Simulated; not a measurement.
# Mo: a changed input and its effect

System: Mo (Pm-3m, 1 atom in the cell).
Method of run 1: DFT, LDA (PW92), plane waves (420 eV) with PAW, scalar-relativistic, no spin polarisation.

Text and figures count atoms from 1; the logs count them from 0 in places.

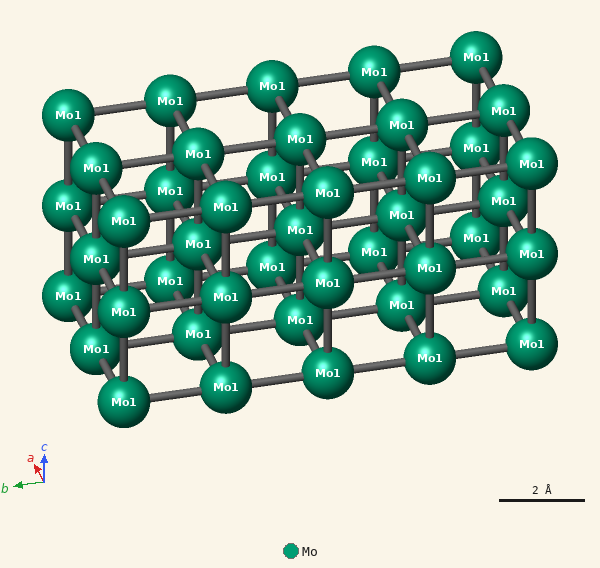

Fig. 1: The structure as given in the input (ball-and-stick view of the cell of the calculation, repeated 2 × 4 × 2, seen at an oblique angle; atoms are numbered from 1 in the order of the input).

## Input, run 1
```yaml
crystal:
  lattice:
    - [2.4877597806, 0.0, 0.0]
    - [0.0, 2.4877597806, 0.0]
    - [0.0, 0.0, 2.4877597806]
  atoms:
    - { symbol: Mo, position: [0.0, 0.0, 0.0] }
hamiltonian:
  xc: lda
  pseudopotentials:
    kind: paw
    paw:
      Mo: "pseudopotentials/Mo.paw"
basis:
  ecutwfc: 420
  fft_grid_basis: typed
kpoints:
  mp_grid: { grid: [14, 14, 14], shift: [0, 0, 0] }
magnetization:
  spin_polarized: false
scf:
  occupations: { method: fermi_dirac, width: 0.1 }
  lower_state_search: "off"
output:
  stress: true
```

Hardware: 2 threads of an x86-64 CPU, shared host.

## Output, shortened to warnings, some set-up lines, iterations and results (run 1)
```
Warning: [file] the record states the generating functional pbe (its physics header spells it `PBE`), which answers neither for hamiltonian.xc's functional nor for the lda family's — results may be inconsistent (PPs are generated against a specific XC)
Basis set: ecut = 420 eV, 305 PW (Γ)
Symmetry: 48 space group operations
k-points: 120 of 2744
Initial density: superposition of atomic densities (neutral atoms: chi_scale 0, normalization atom), corrected by the library's trained network
[...]
SCF iter   1: F=—  HF=-4841.626326 eV  |F-HF|=—  |Δ(HF+E_count)|=         —  Δρ=7.70e-3  dr2=2.96e-3  ethr=1.77e-3  ⟨swp⟩=5.0  Hψ=7846  notcnv=0
SCF iter   2: F=—  HF=-4841.626089 eV  |F-HF|=—  |Δ(HF+E_count)|=   2.37e-4  Δρ=4.34e-3  dr2=8.72e-4  ethr=2.11e-5  ⟨swp⟩=1.6  Hψ=2413  notcnv=0
SCF iter   3: F=—  HF=-4841.626137 eV  |F-HF|=—  |Δ(HF+E_count)|=   4.79e-5  Δρ=6.30e-4  dr2=5.66e-5  ethr=6.23e-6  ⟨swp⟩=1.0  Hψ=1320  notcnv=0
SCF iter   4: F=—  HF=-4841.626115 eV  |F-HF|=—  |Δ(HF+E_count)|=   2.14e-5  Δρ=1.68e-4  dr2=1.56e-6  ethr=4.05e-7  ⟨swp⟩=2.9  Hψ=2163  notcnv=0
SCF iter   5: F=—  HF=-4841.626115 eV  |F-HF|=—  |Δ(HF+E_count)|=   3.67e-7  Δρ=5.71e-5  dr2=3.51e-7  ethr=1.11e-8  ⟨swp⟩=2.0  Hψ=2164  notcnv=0
SCF iter   6: F=-4841.626115 eV  HF=-4841.626115 eV  |F-HF|=1.27e-8  |Δ(HF+E_count)|=   1.43e-7  Δρ=1.25e-5  dr2=1.47e-8  ethr=7.14e-10  ⟨swp⟩=4.1  Hψ=4238  notcnv=0
SCF 1 converged in 6 iterations: F = -4841.626115 eV  dr2 = 1.47e-8
SCF converged after 6 iterations
Free energy (F): -4841.626115 eV
Harris-Foulkes:  -4841.626115 eV  (|F-HF|=1.27e-8)
Internal energy: -4841.594426 eV  (E = F + TS)
E sigma→0 (E₀):  -4841.610270 eV
Entropy (-TS):   -0.031689 eV (-31.689 meV/atom)
Fermi energy:    21.084676 eV
--- Per-component energies (eV) ---
  E_band       = -53.203349
  E_kinetic    = 447.069066
  E_local      = -841.161363  (includes V_loc(G=0)·N_el)
  E_nonlocal   = 151.175715
  E_hartree    = 284.611362
  E_xc         = -183.457944
  E_vxc        = -230.036449  (∫ρ·V_xc dr)
  E_paw        = -3090.865902  (= ΣΔE_a)
  E_vpaw       = -149.469328  (= ΣTr[D̂ρ^β])
  E_aug_tail   = 0.000025  (compensation charges beyond the density's cutoff)
  E_ewald      = -1609.438201
  E_core_change = 0.472816  (= ΣΔE_core)
  E_smearing   = -0.031689  (= −TS)
  E_closure    = -0.000000  (closes the sum)
  Σ components = -4841.626115   (vs F -4841.626115, Δ=0.00e0)
--- Stress (GPa, compression-positive) ---
       19.893467       0.000000       0.000000
        0.000000      19.893467       0.000000
        0.000000       0.000000      19.893467
  P = ⅓ Tr σ = 19.8935 GPa (198.935 kbar)
```

For run 2 the input was changed thus:
```diff
-    - [2.4877597806, 0.0, 0.0]
-    - [0.0, 2.4877597806, 0.0]
-    - [0.0, 0.0, 2.4877597806]
+    - [2.4511697628, 0.0, 0.0]
+    - [0.0, 2.4511697628, 0.0]
+    - [0.0, 0.0, 2.4511697628]
```

How does run 2 compare with run 1?

With the same functional and potentials, run 2 lies 112.2 meV per atom higher. The pressure goes from 19.89 to 34.32 GPa. The volume per atom goes from 15.40 to 14.73 Å³. The cell is scaled evenly with the atoms at fixed fractional positions, so −ΔP/Δ ln V estimates the bulk modulus midway between the two volumes: about 320 GPa. The number of SCF iterations is the same. The plane waves at Γ go from 305 to 257.

## Output, shortened to warnings, some set-up lines, iterations and results (run 2)
```
Warning: [file] the record states the generating functional pbe (its physics header spells it `PBE`), which answers neither for hamiltonian.xc's functional nor for the lda family's — results may be inconsistent (PPs are generated against a specific XC)
Basis set: ecut = 420 eV, 257 PW (Γ)
Symmetry: 48 space group operations
k-points: 120 of 2744
Initial density: superposition of atomic densities (neutral atoms: chi_scale 0, normalization atom), corrected by the library's trained network
[...]
SCF iter   1: F=—  HF=-4841.513968 eV  |F-HF|=—  |Δ(HF+E_count)|=         —  Δρ=8.17e-3  dr2=3.17e-3  ethr=1.77e-3  ⟨swp⟩=5.0  Hψ=7839  notcnv=0
SCF iter   2: F=—  HF=-4841.513860 eV  |F-HF|=—  |Δ(HF+E_count)|=   1.08e-4  Δρ=4.61e-3  dr2=9.66e-4  ethr=2.27e-5  ⟨swp⟩=1.6  Hψ=2393  notcnv=0
SCF iter   3: F=—  HF=-4841.513955 eV  |F-HF|=—  |Δ(HF+E_count)|=   9.47e-5  Δρ=5.61e-4  dr2=4.01e-5  ethr=6.90e-6  ⟨swp⟩=1.0  Hψ=1320  notcnv=0
SCF iter   4: F=—  HF=-4841.513938 eV  |F-HF|=—  |Δ(HF+E_count)|=   1.68e-5  Δρ=1.65e-4  dr2=1.23e-6  ethr=2.87e-7  ⟨swp⟩=2.9  Hψ=2182  notcnv=0
SCF iter   5: F=—  HF=-4841.513938 eV  |F-HF|=—  |Δ(HF+E_count)|=   2.41e-7  Δρ=4.99e-5  dr2=2.51e-7  ethr=8.77e-9  ⟨swp⟩=2.0  Hψ=2162  notcnv=0
SCF iter   6: F=-4841.513938 eV  HF=-4841.513938 eV  |F-HF|=5.34e-9  |Δ(HF+E_count)|=   1.06e-7  Δρ=8.99e-6  dr2=6.22e-9  ethr=7.14e-10  ⟨swp⟩=4.0  Hψ=4219  notcnv=0
SCF 1 converged in 6 iterations: F = -4841.513938 eV  dr2 = 6.22e-9
SCF converged after 6 iterations
Free energy (F): -4841.513938 eV
Harris-Foulkes:  -4841.513938 eV  (|F-HF|=5.34e-9)
Internal energy: -4841.484333 eV  (E = F + TS)
E sigma→0 (E₀):  -4841.499136 eV
Entropy (-TS):   -0.029604 eV (-29.604 meV/atom)
Fermi energy:    22.206988 eV
--- Per-component energies (eV) ---
  E_band       = -38.491307
  E_kinetic    = 449.246653
  E_local      = -809.624532  (includes V_loc(G=0)·N_el)
  E_nonlocal   = 151.715366
  E_hartree    = 275.523573
  E_xc         = -184.161722
  E_vxc        = -230.961714  (∫ρ·V_xc dr)
  E_paw        = -3091.193308  (= ΣΔE_a)
  E_vpaw       = -149.911957  (= ΣTr[D̂ρ^β])
  E_aug_tail   = 0.000030  (compensation charges beyond the density's cutoff)
  E_ewald      = -1633.463209
  E_core_change = 0.472816  (= ΣΔE_core)
  E_smearing   = -0.029604  (= −TS)
  E_closure    = 0.000000  (closes the sum)
  Σ components = -4841.513938   (vs F -4841.513938, Δ=0.00e0)
--- Stress (GPa, compression-positive) ---
       34.315740       0.000000       0.000000
        0.000000      34.315740       0.000000
        0.000000       0.000000      34.315740
  P = ⅓ Tr σ = 34.3157 GPa (343.157 kbar)
```

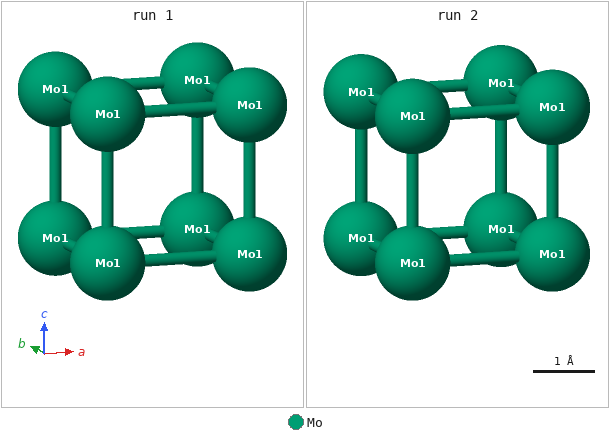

Fig. 2: The two input geometries at one scale (ball-and-stick view of the cell of the calculation, seen slightly off an axis). The atoms keep their places relative to the cell (all moves are under 0.005 Å). The drawn cell changes as follows: a = b = c 2.488 → 2.451 Å (−1.5 %); the volume changes by −4.3 %. Among the contacts that change: Mo1–Mo1 2.488 → 2.451 Å.

## The two runs side by side

```csv
quantity,run 1,run 2
outcome,converged,converged
free energy per atom (eV),−4841.6261,−4841.5139
"energy per atom, smearing taken to zero (eV)",−4841.6103,−4841.4991
pressure (GPa),19.89,34.32
volume per atom (Å³),15.40,14.73
SCF iterations,6,6
irreducible k-points,120,120
plane waves at Γ,305,257
wall time (shared host),0.65 s,0.66 s
```

For both runs: Warnings: the PAW datasets were made with another functional. For run 1: The cell is under a pressure of 19.9 GPa at this level, so it is not at its volume of zero pressure. For run 2: The cell is under a pressure of 34 GPa at this level, so it is not at its volume of zero pressure.
